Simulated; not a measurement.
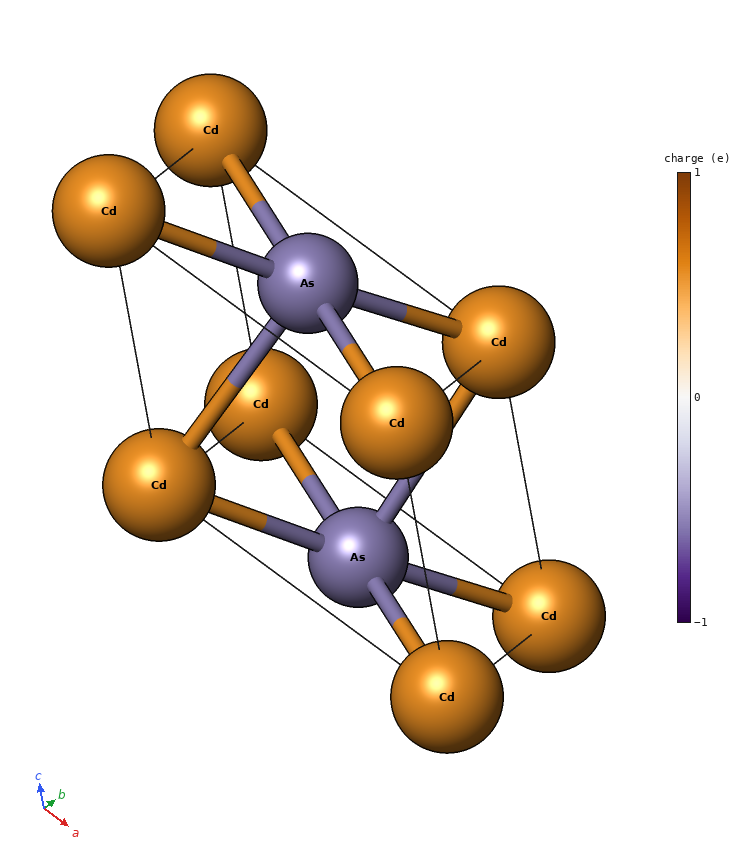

Ball-and-stick representation of a periodic structure, projected slightly off an axis. The edges of the cell (the run's own, in a reduced setting) are marked. The atoms of this CdAs cell are coloured by their Bader charge.

The numbers come from DFT, PAW plane waves, r2SCAN, using plane-wave cutoff 500 eV, k-points about 0.33 Å⁻¹ apart, cold smearing of 0.098 eV, no spin polarisation.

**Interpret the colouring.**

Most positive: Cd; most negative: As. Charges: about Cd +0.6 e; As -0.6 e.

The model is a generated cell, made by putting these elements into a known structure type (the compound may or may not exist in this form), with the atoms shaken; its atoms and cell weren't optimised. The program was used for an electronic-structure calculation on it.

At this level of theory the cell isn't at rest (compressed, at 8 GPa), so its distances can differ from those at equilibrium, the more so the softer the solid.

Cost: the run behind this (2 atoms in its input) took 47 s of wall time on one thread (processor not recorded). The program was a development build.
